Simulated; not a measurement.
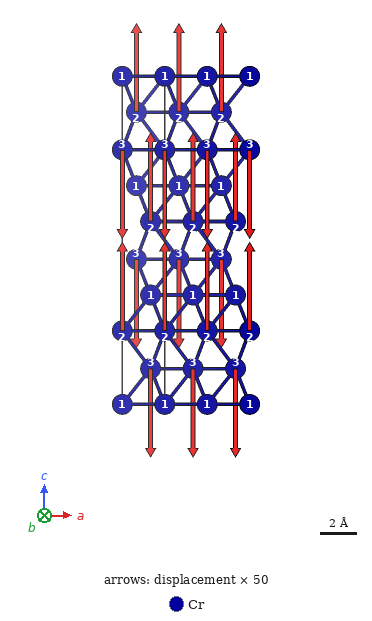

A relaxation of crystalline Cr (built on the samarium (9R)_166 type). The starting structure is drawn; red arrows show the displacements (the part carried along by the change of the cell is left out), 50 times their true length.

The picture is a ball-and-stick view of the conventional cell (3 times the calculation's cell), repeated 3 × 1 × 1 with one cell outlined, seen along the b axis. Lengths and directions refer to the drawn axes.

Case: samarium (9R) type (R-3m, No. 166).

These are results of an electronic-structure code, DFT r2SCAN, scalar-relativistic, plane waves, PAW, not measurements.

Input
```yaml
crystal:
  lattice:
    - [1.3640639992, 0.7875427171, 6.0850173891]
    - [-1.3640639992, 0.7875427171, 6.0850173891]
    - [0.0, -1.5750854343, 6.0850173891]
  atoms:
    - { symbol: Cr, position: [0.0, 0.0, 0.0], spin: -2.5 }
    - { symbol: Cr, position: [0.2241184525, 0.2241184525, 0.2241184525], spin: 2.31 }
    - { symbol: Cr, position: [0.7758815475, 0.7758815475, 0.7758815475], spin: 2.31 }
basis:
  ecutwfc: 500
kpoints:
  mp_grid: { grid: [21, 21, 21] }
hamiltonian:
  xc: r2scan
scf:
  occupations: { method: gaussian, width: 0.1 }
output:
  forces: true
  stress: true
  eigenvalues: true
  populations: true
magnetization:
  spin_polarized: true
relax:
  adjacent_minimum: "off"
  f_tol: 0.01
  max_steps: 80
  cell: { stress_tol: 0.05 }
```

> What did the optimiser do to the structure, and how much energy did it gain?

The largest moves relative to the cell, 0.099 Å, are those of Cr2 and Cr3. Cr3 goes along −c. Cell: a = b 2.728 → 2.818 Å (+3.3 %), c 18.255 → 18.415 Å (+0.9 %). Volume +7.6 %. Among the contacts that change: Cr2–Cr3 2.623 → 2.829 Å, Cr1–Cr1 2.728 → 2.818 Å, Cr1–Cr2 2.541 → 2.510 Å. The space group stays R-3m (No. 166). The energy falls by 72.0 meV per cell of the calculation in 7 accepted moves (9 points after the start). The largest force component goes from 0.033 to under 0.0001 eV/Å. Pressure: 0.53 GPa at the start and 0.04 GPa at the end. The line search rejected the trial step at point 5 of the run, counted from 0. At 1 point the geometry stayed and the basis and grid were re-selected for the new cell (energy shift of 2.1 meV per cell of the calculation at most each time).

Timing: the r2SCAN cell relaxation behind this (3 atoms in its input) took 5.9 min of wall time on 4 threads (processor not recorded). The program was a development build.
